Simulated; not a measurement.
**MoN2: density, localisation and related maps**

Input file:

```
crystal:
  lattice:
    - [1.5385970041, 0.8883093933, 3.8438023175]
    - [-1.5385970041, 0.8883093933, 3.8438023175]
    - [0.0, -1.7766187903, 3.8438023167]
  atoms:
    - { symbol: Mo, position: [1.0075988826, 0.0075988826, 0.0075988826] }
    - { symbol: "N", position: [0.2374741667, 0.2374741667, 0.2374741667] }
    - { symbol: "N", position: [0.4149269507, 0.4149269507, 0.4149269507] }
basis:
  ecutwfc: 420
kpoints:
  mp_grid: { grid: [18, 18, 18] }
hamiltonian:
  xc: pbesol
scf:
  occupations: { method: gaussian, width: 0.1 }
output:
  forces: true
  stress: true
  eigenvalues: true
  write_density: true
  write_potential: true
  elf: true
  volumetric_format: npy
relax:
  adjacent_minimum: "off"
  f_tol: 0.005
  max_steps: 50
  cell: { stress_tol: 0.05 }
```

Run with:

```sh
dft run input.yaml --threads 1 --pin off --max-ram 2560MiB --backend cpu --events-out ev --progress --plain --runs-dir out
```

Below, planes, directions and counts refer to the conventional cell (a = 3.07 Å, b = 3.07 Å, c = 11.47 Å, α = 90.00°, β = 90.00°, γ = 120.00°).

The fields are those of the relaxed geometry.

Space group R3m; computed without spin polarisation.

The calculation used DFT PBEsol, scalar-relativistic, plane waves, PAW.

In a PAW calculation such maps are meaningful between the atoms, not at the nuclei.

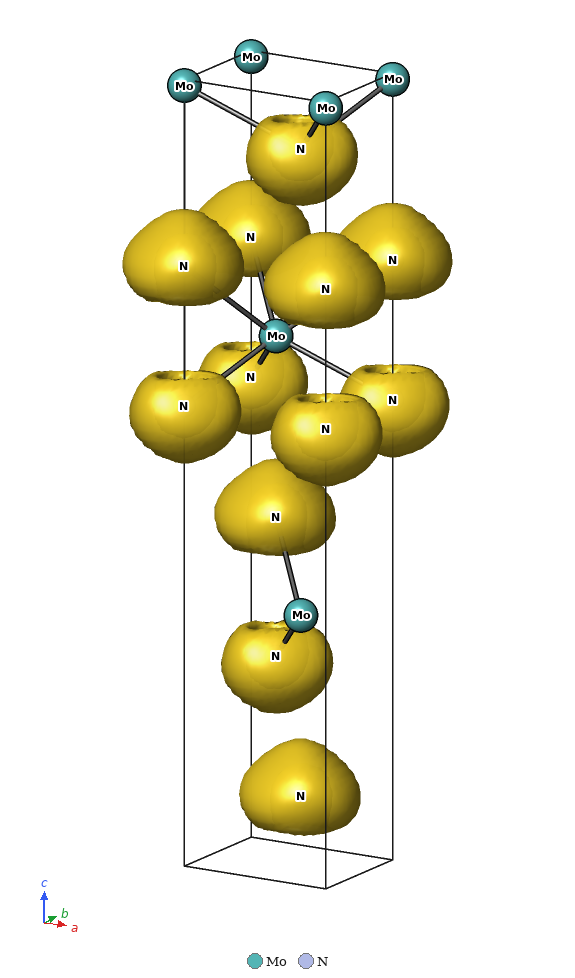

Figure 1. Isosurface of the electron localisation function at 0.75 (yellow), seen slightly off an axis. Core shells and regions of very low density are left out. Sticks mark near contacts.

Question: Describe the localisation domains.

Answer: The surface consists of six regions wrapped around N (the valence shell of each), counted in one cell of 9 atoms. Regions shared between cells count once. Profiles from the grid: Mo–N (1.96 Å): the ELF peaks at about 0.80 in the valence shell of N, 0.6 Å from its nucleus, and drops to about 0.30 between the two atoms. Mo–N (2.13 Å): the ELF peaks at about 0.85 in the valence shell of N, 0.6 Å from its nucleus, and is about 0.30 at the midpoint.

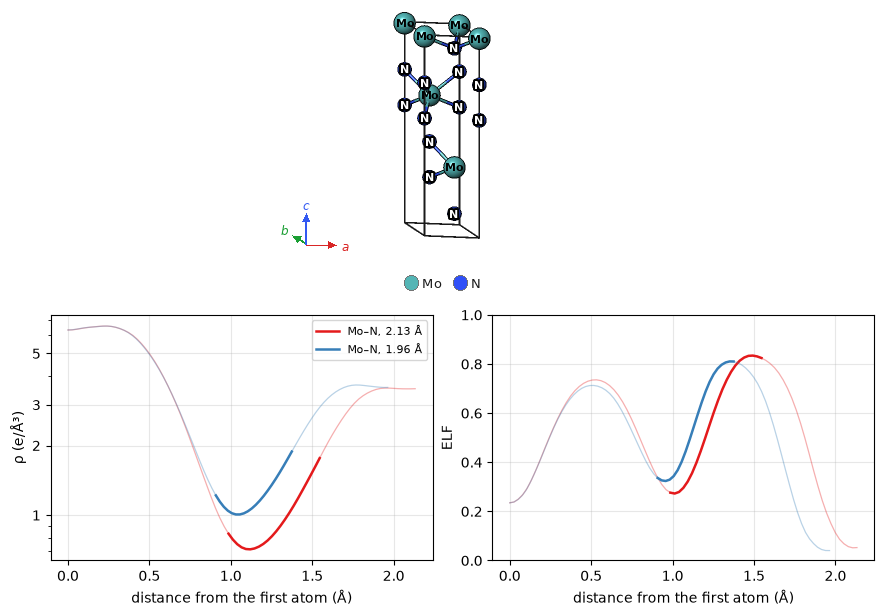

Figure 2. Valence charge density (pseudo) and electron localisation function along straight lines between neighbouring atoms. Thin, pale parts lie inside the atomic spheres. The structure is drawn too.

Question: What can be read from the curves?

Answer: Mo–N (2.13 Å): ρ is about 0.73 e/Å³ halfway; the ELF peaks at about 0.85 in the valence shell of N, 0.6 Å from its nucleus, and is about 0.30 at the midpoint.
Mo–N (1.96 Å): ρ at the midpoint is about 1 e/Å³; the ELF peaks at about 0.80 in the valence shell of N, 0.6 Å from its nucleus, and drops to about 0.30 between the two atoms.

Question: Metal or insulator at this level of theory?

Answer: It has no gap at the Fermi level in this calculation; for some compounds with open d or f shells that is a failure of the functional, or of the magnetic order tried, and not a property.

Run time: the PBEsol cell relaxation behind this (3 atoms in its input) took 2.4 min on one thread of Intel Xeon 6975P-C (Granite Rapids), with a peak memory of 0.66 GiB. The host was shared, so the time is rough. The program was a development build.
